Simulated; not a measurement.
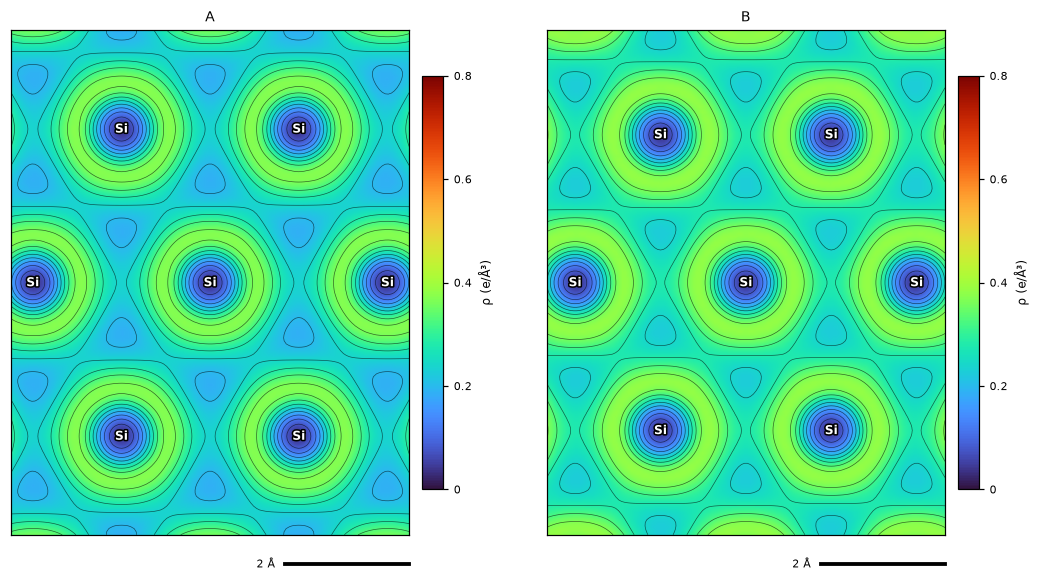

Si. The valence pseudo-density of two cells that differ in size, on the (111) plane of each (indices in the axes of the calculation cell), at one length scale and on one colour scale: A has 16.4 Å³ an atom and B 14.6.

Level of theory: DFT, RPBE, plane waves (420 eV) with PAW, scalar-relativistic.

The larger cell:

```
CELL_PARAMETERS angstrom
0.00000 2.01550 2.01550
2.01550 0.00000 2.01550
2.01550 2.01550 0.00000
ATOMIC_POSITIONS crystal
Si 0.00000 0.00000 0.00000
```

The smaller cell: a = 2.745 Å, b = 2.745 Å, c = 2.745 Å, α = 60.00°, β = 60.00°, γ = 60.00°.

### What changes from the larger cell to the smaller?

From the larger cell to the smaller, the shortest Si–Si contact goes from 2.85 to 2.74 Å, and the density at its midpoint from 0.24 to 0.28 e/Å³; the pressure goes from −7 to 0.2 GPa.

Of two timed runs behind this (RPBE equation of state), the shorter took 0.73 s of wall time and the longer 0.81 s, on 2 threads (processor not recorded). The program was a development build.
